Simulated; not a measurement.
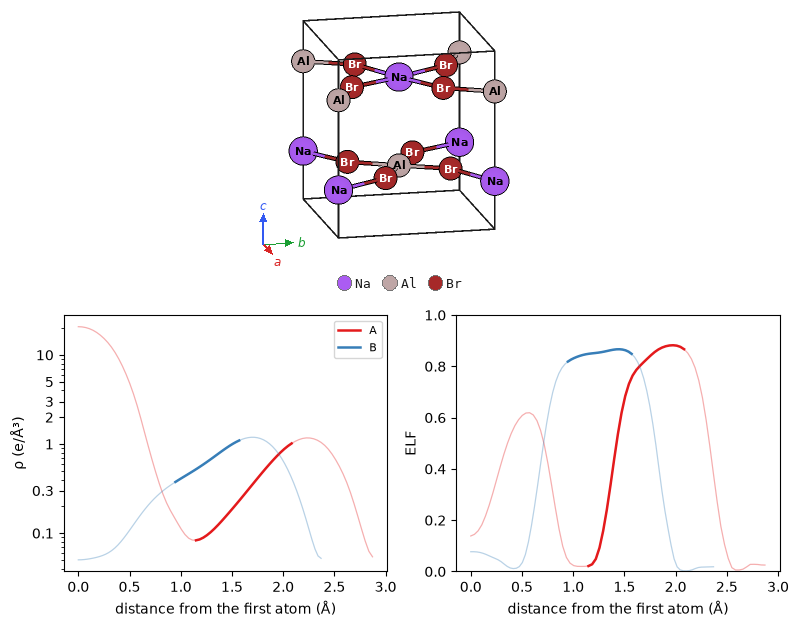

Figure. NaAlBr₄. Valence pseudo-density and electron localisation function along straight lines between neighbouring atoms. Thin, pale parts lie inside the atomic spheres. The structure is drawn too.

Space group I4; a cell that goes back to a database of computed crystals (as listed there, or changed since), not necessarily the ambient phase; started from the WOF4-79 prototype, which need not be the ambient phase.

Theory: DFT, r2SCAN+rVV10, plane waves, PAW.

Core electrons are frozen (PAW), and the valence fields are smoothed inside the atomic spheres.

Q: Which curve belongs to which contact (Al–Br and Na–Br)? The first atom named is at distance zero.

A: Curve A: Na–Br (2.87 Å): ρ is about 0.15 e/Å³ halfway; the ELF is about 0.55 at the midpoint: a largely ionic contact. Curve B: Al–Br (2.37 Å): ρ at the midpoint is about 0.55 e/Å³; the ELF is about 0.85 at the midpoint.

The r2SCAN+rVV10 single point behind this (6 atoms in its input) took 30 s on 2 threads of Arm Neoverse V2, with a peak memory of 1.1 GiB. The host was shared, so the time is rough. The program was a development build.
